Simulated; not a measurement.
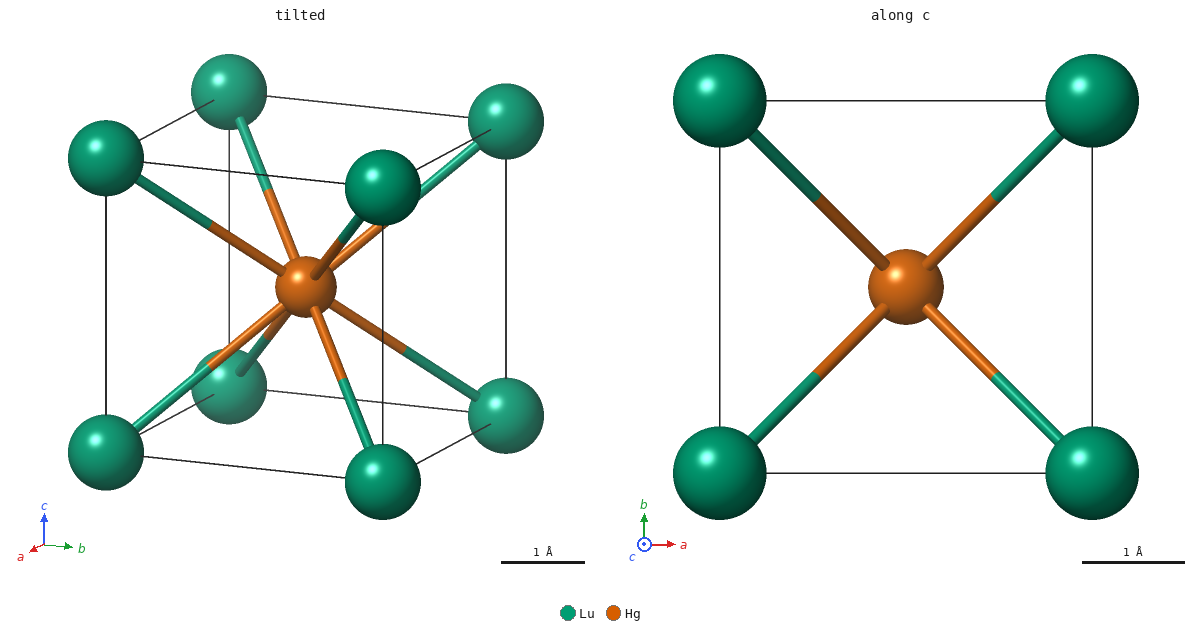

The figure gives a ball-and-stick picture of the atoms, viewed slightly off an axis and along the c axis. Thin lines show the conventional unit cell, with boundary atoms drawn in all their periodic places.

LuHg, caesium chloride (CsCl, B2) type, space group Pm-3m (No. 221), a = 3.655 Å, b = 3.655 Å, c = 3.655 Å, α = 90.00°, β = 90.00°, γ = 90.00°. The cell started as a structure type known for this compound. Earlier steps of the study may have refined or changed the cell and positions. It went into a calculation with the program.

This one geometry was computed with an electronic-structure code (DFT, plane waves, PAW) at five levels of theory: PBE, PBEsol, PBE with spin-orbit coupling, LDA and r2SCAN.

**Which level gives the highest pressure at this volume, and what does that say about its equilibrium volume?**

Highest: PBE (0.0 GPa), which points to the largest equilibrium volume. Lowest, with the smallest volume: LDA (-6.7 GPa). Levels within 0.5 GPa of each other can't be told apart.

**How does the band gap change with the level of theory?**

All levels give a metal.

**Collect the results in a table.**

| level | cutoff (eV) | k-mesh of the run's cell | gap (eV) | pressure (GPa) |
| --- | --- | --- | --- | --- |
| PBE | 420 | 10×10×10 | metal | 0.0 |
| PBEsol | 420 | 10×10×10 | metal | -3.8 |
| PBE with spin-orbit coupling | 420 | 10×10×10 | metal | -1.0 |
| LDA | 420 | 10×10×10 | metal | -6.7 |
| r2SCAN | 500 | 10×10×10 | metal | -2.2 |

Gaps are taken on the k-mesh, the band path or extra points of each run.

Wall-clock times with 2 atoms in the input: LDA single point, 3.3 s; PBEsol single point, 3.8 s; r2SCAN single point, 8.9 s; PBE single point, 15 s; PBE single point with spin-orbit coupling, 30 s. They ran on 2 threads of Arm Neoverse V1. Launch command: `dft run input.yaml --threads 2 --pin off --max-ram 2662MiB --backend cpu --events-out ev --progress --plain --runs-dir out`. This isn't a like-for-like benchmark. The hosts were shared, so the times are rough. The program was a development build.
